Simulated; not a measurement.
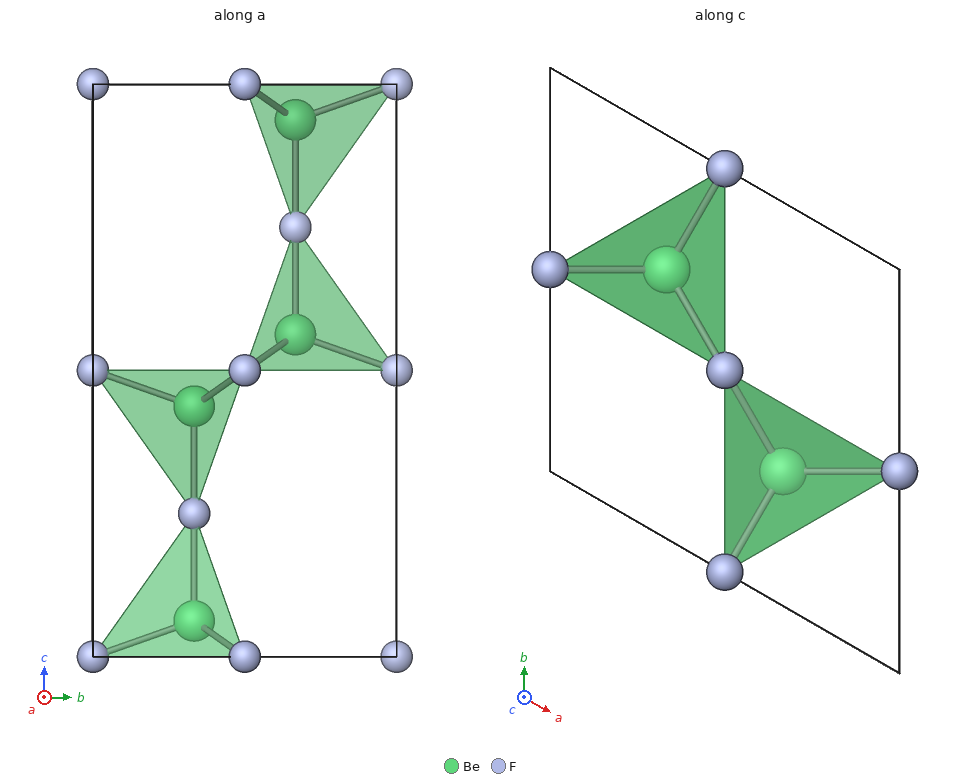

A polyhedral rendering, viewed along the a axis and along the c axis. The simulation cell is outlined; an atom on or near a face, edge or corner is repeated at each equivalent position.

This input was run:
```yaml
crystal:
  lattice:
    - [5.0913223379, 0.0, 0.0]
    - [-2.545661169, 4.4092144835, 0.0]
    - [0.0, 0.0, 8.3136661411]
  atoms:
    - { symbol: Be, position: [0.6666666667, 0.3333333333, 0.0624792537] }
    - { symbol: Be, position: [0.3333333333, 0.6666666667, 0.5624792537] }
    - { symbol: Be, position: [0.6666666667, 0.3333333333, 0.4375207463] }
    - { symbol: Be, position: [0.3333333333, 0.6666666667, 0.9375207463] }
    - { symbol: F, position: [0.6666666667, 0.3333333333, 0.25] }
    - { symbol: F, position: [0.5, 0.0, 0.0] }
    - { symbol: F, position: [0.5, 0.5, 0.0] }
    - { symbol: F, position: [0.0, 0.5, 0.0] }
    - { symbol: F, position: [0.0, 0.5, 0.5] }
    - { symbol: F, position: [0.5, 0.5, 0.5] }
    - { symbol: F, position: [0.5, 0.0, 0.5] }
    - { symbol: F, position: [0.3333333333, 0.6666666667, 0.75] }
basis:
  ecutwfc: 420
kpoints:
  mp_grid: { grid: [6, 6, 4] }
  band_path:
    path:
      - [[0.0, 0.0, 0.0], [0.5, 0.0, 0.0], [0.33333333, 0.33333333, 0.0], [0.0, 0.0, 0.0], [0.0, 0.0, 0.5], [0.5, 0.0, 0.5], [0.33333333, 0.33333333, 0.5], [0.0, 0.0, 0.5]]
      - [[0.5, 0.0, 0.5], [0.5, 0.0, 0.0]]
      - [[0.33333333, 0.33333333, 0.5], [0.33333333, 0.33333333, 0.0]]
    npoints: 10
hamiltonian:
  xc: pbe
scf:
  occupations: { method: gaussian, width: 0.02 }
  n_extra_bands: 30
output:
  forces: true
  stress: true
  eigenvalues: true
  populations: true
  dos: { projected: true, de: 0.02, nscf_kmesh: { grid: [9, 9, 6] } }
  bader: false
  write_density: true
  write_potential: true
  elf: true
  volumetric_format: npy
```
Run as:
```sh
dft run input.yaml --threads 1 --pin off --max-ram 2560MiB --backend cpu --events-out ev --progress --plain --runs-dir out
```

All computed values are from DFT PBE, scalar-relativistic, plane waves, PAW. Settings: a kinetic-energy cutoff of 420 eV, a 6×6×4 grid in reciprocal space, Gaussian smearing of 0.02 eV, no spin polarisation.

### What is the electronic character?

An insulator at this level, with a gap of 7.73 eV, direct.

### What is the pressure at this volume?

The computed pressure is 0.0 GPa, close to zero.

It derives from a structure type filled with these elements by a generator (whether the compound takes this form wasn't checked). Earlier steps of the study may have refined or changed the cell and positions. It went into a calculation with the program.

The PBE single point behind this (12 atoms in its input) took 70 s on one thread of Arm Neoverse V1, with a peak memory of 0.76 GiB. The host was shared with other jobs. The program was a development build.
